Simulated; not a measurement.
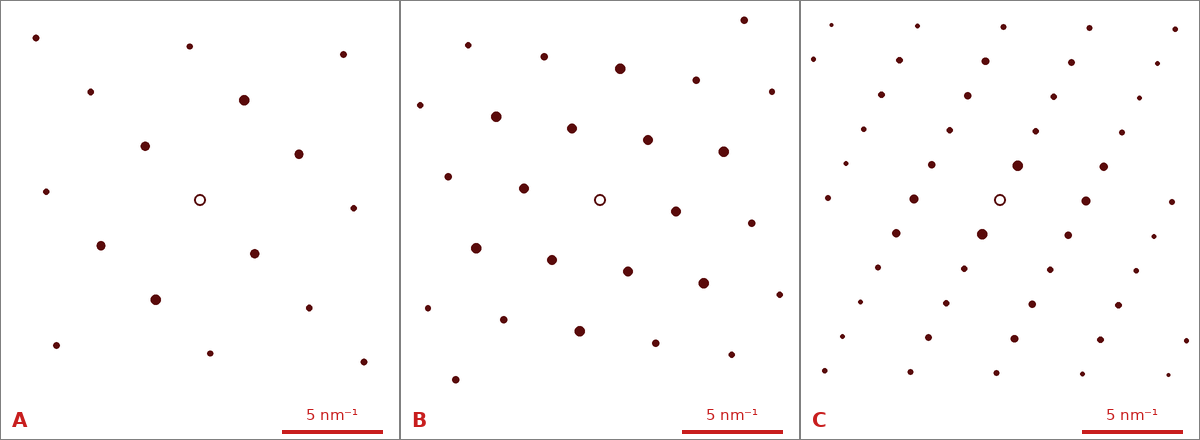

Simulated selected-area electron diffraction patterns (200 kV, kinematic approximation, thin crystal, B = 0.5 Å² for all atoms).

All three come from TaO₂, space group P-3m1 (No. 164), a = 3.01 Å, c = 5.16 Å (hexagonal axes). Structure: the geometry relaxed at fixed volume with the program, DFT PBEsol, scalar-relativistic, plane waves, PAW; the starting structure was generated, so it need not be a known form of this composition.

| atom | site | symmetry | x | y | z |
| --- | --- | --- | --- | --- | --- |
| Ta | 1a | -3m. | 0.0000 | 0.0000 | 0.0000 |
| O | 2d | 3m. | 0.3333 | 0.6667 | 0.2169 |

Assign the zone axes [001], [100], [201] to A, B and C.

Answer. A is [201]: centred rectangular net of 0 1 0 at d = 2.60 Å and 1 0 -2 at d = 1.83 Å, at 69.4°. B is [001]: hexagonal net of 1 -1 0 at d = 2.60 Å and 1 0 0 at d = 2.60 Å, at 60.0°. C is [100]: rectangular net of 0 0 1 at d = 5.16 Å and 0 1 0 at d = 2.60 Å, at 90.0°.

Time and hardware: the PBEsol fixed-volume relaxation behind this (3 atoms in its input) took 15 s of wall time on 4 threads (processor not recorded). The program was a development build.
